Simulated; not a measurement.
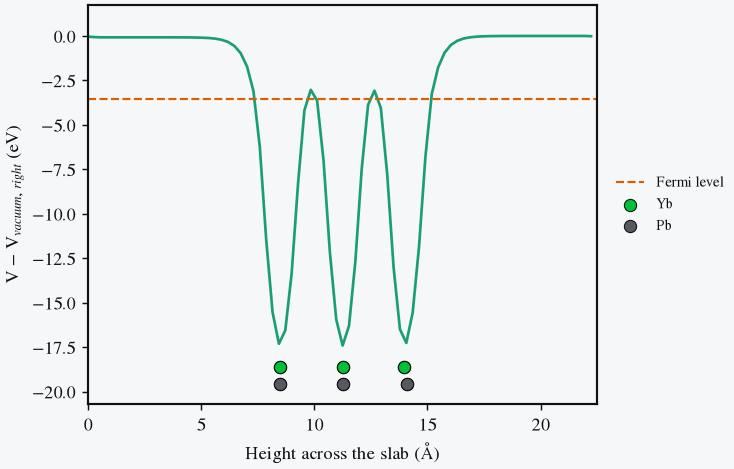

Plane-averaged electrostatic potential energy of an electron across the slab; circles at the bottom mark the heights of the atoms (positions after relaxation).

Calculation on a (101) slab cut from YbPb (P4/mmm), ended by YbPb planes, 12 atoms in the cell.

DFT PBEsol, scalar-relativistic, plane waves, PAW, no spin polarisation, 4×5×1 k mesh, 420 eV cutoff, Gaussian smearing of 0.1 eV.

Question: What is the work function?

Answer: The work function is 3.57 eV at the right face and 3.50 eV at the left.

Question: How thick are slab and vacuum?

Answer: The outermost atoms are 5.6 Å apart, which leaves 16.9 Å of vacuum in a cell 22.5 Å high.

Question: Do the two faces differ, and what does that say about the slab's dipole?

Answer: The vacuum levels differ by 0.08 eV, so the slab carries a dipole along its normal. Atoms held fixed in the relaxation can make the faces differ, or add to their difference.

Spin-orbit coupling is left out, which matters for Pb and Yb.

Time and hardware: the PBEsol relaxation behind this (12 atoms in its input) took 2.5 min of wall time on 4 threads of Arm Neoverse V1, with a peak memory of 2.8 GiB. The host was shared with other jobs. The program was a development build.
